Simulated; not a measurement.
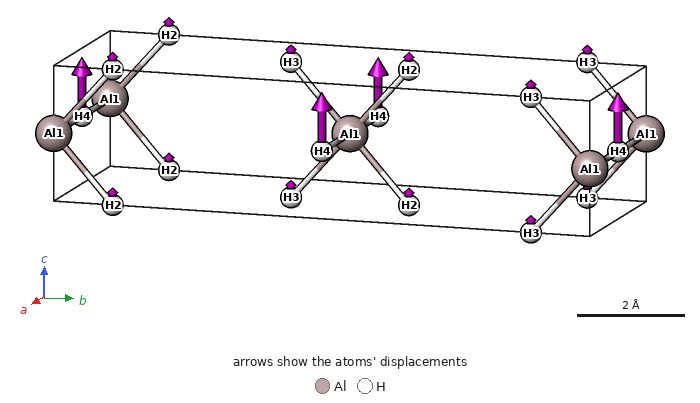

The lowest optical mode of crystalline AlH3 (a generated structure), space group Cmmm (No. 65), at the zone centre. The purple arrows are the displacements of the atoms (eigenvector over the root of the mass), of arbitrary overall length and sign. Style: ball-and-stick. Shown: the conventional cell (2 times the calculation's cell), slightly off an axis. Lengths and directions refer to the drawn axes.

Level of theory: DFT PBE, scalar-relativistic, plane waves, PAW.

The input:
```yaml
crystal:
  lattice:
    - [1.712742424, -5.3198628636, 0.0]
    - [1.712742424, 5.3198628636, 0.0]
    - [0.0, 0.0, 2.6100309875]
  atoms:
    - { symbol: Al, position: [0.0, 0.0, 0.5] }
    - { symbol: H, position: [0.8900297609, 0.1099702391, 0.0] }
    - { symbol: H, position: [0.1099702391, 0.8900297609, 0.0] }
    - { symbol: H, position: [0.5, 0.5, 0.5] }
basis:
  ecutwfc: 420
kpoints:
  mp_grid: { grid: [8, 8, 12] }
hamiltonian:
  xc: pbe
scf:
  occupations: { method: fixed }
output:
  eigenvalues: true
phonons:
  method: dfpt
  dielectric: true
  rigid_motions: translations
  eigenvectors: true
  qmesh: [2, 2, 4]
  temperatures: { t_max: 1000, t_step: 100 }
  qpath:
    path:
      - [[0.0, 0.0, 0.0], [-0.5, 0.5, 0.0], [-0.27591333, 0.72408667, 0.0]]
      - [[0.27591333, 0.27591333, 0.0], [0.0, 0.0, 0.0], [0.0, 0.0, 0.5], [0.27591333, 0.27591333, 0.5]]
      - [[-0.27591333, 0.72408667, 0.5], [-0.5, 0.5, 0.5], [-0.5, 0.5, 0.0]]
      - [[0.0, 0.0, 0.0], [0.0, 0.5, 0.0], [0.0, 0.5, 0.5], [0.0, 0.0, 0.5], [-0.5, 0.5, 0.5]]
    npoints: 8
```

Launched with:
```bash
dft run input.yaml --threads 1 --pin off --max-ram 2560MiB --backend cpu --events-out ev --progress --plain --runs-dir out
```

Frequencies are those without the non-analytic (LO–TO) term.

Q: Is this crystal at a minimum with respect to the drawn distortion?

A: Yes: this softest mode has a real frequency, and so have all others here. That speaks for this wave vector alone: the rest of the zone isn't judged here. This is the B₁u mode at 594 cm⁻¹, the lowest optical level, infrared-active by symmetry. The H (2c) and H (4i) sublattices move against the Al sublattice, along c; it mainly bends the Al–H bonds; the kinetic energy is shared as H 94 %, Al 6 %. Its infrared intensity is 30 (D/Å)²/amu.

Cost: the PBE phonon run behind this took 7.9 min (wall time) on one thread of Arm Neoverse V2, with a peak memory of 0.75 GiB. The host was shared, so the time is rough. The program was a development build.
